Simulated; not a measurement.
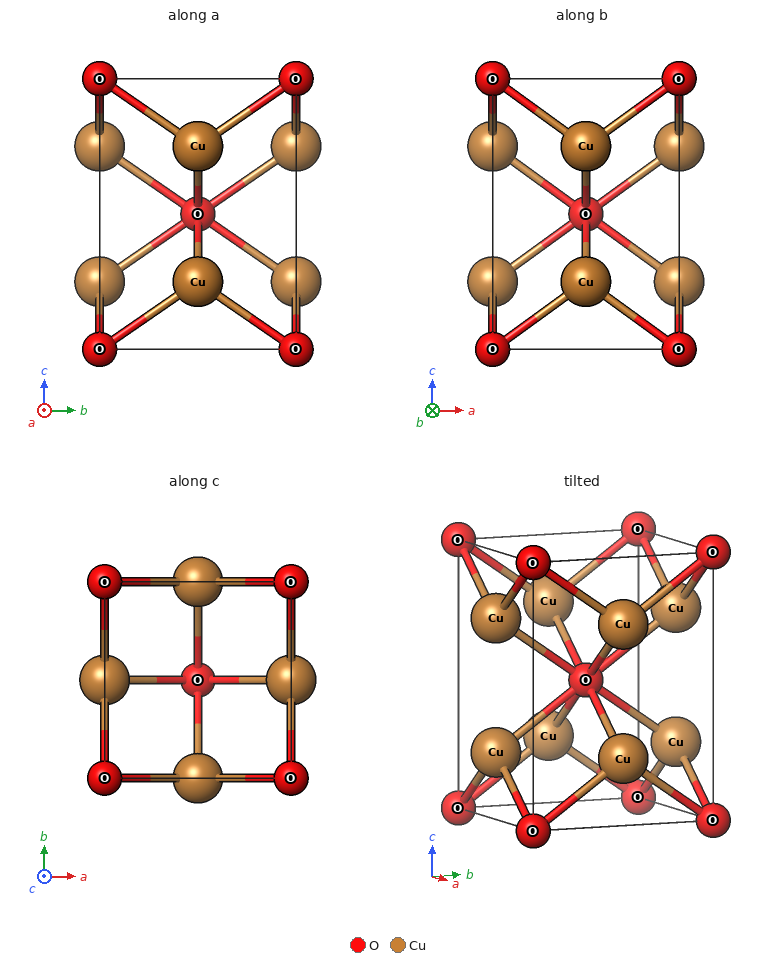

View along the a axis, along the b axis, along the c axis and slightly off an axis, drawn as a ball-and-stick model. The frame is the conventional unit cell; atoms at its boundary are shown with their periodic copies.

Lattice parameters: a = 3.508 Å, b = 3.694 Å, c = 5.093 Å, α = 90.00°, β = 90.00°, γ = 90.00°. Put a along x and b in the xy plane.

Express the structure as a POSCAR file.

Answer.
```
O Cu
1.0
     3.508    0.000    0.000
     0.000    3.694    0.000
     0.000    0.000    5.093
O Cu
2 4
Direct
  0.0000 0.0000 0.0000
  0.5000 0.5000 0.5000
  0.5000 0.0000 0.2500
  0.5000 0.0000 0.7500
  0.0000 0.5000 0.7500
  0.0000 0.5000 0.2500
```

The structure was taken from a structure type filled with these elements by a generator (whether the compound takes this form wasn't checked). The cell was then strained or its atoms displaced on purpose. It was run through an electronic-structure code as a DFT input.

The r2SCAN single point behind this (3 atoms in its input) took 7.5 s on 4 threads of Arm Neoverse N1, with a peak memory of 0.49 GiB. The host was shared, and the program was a development build.
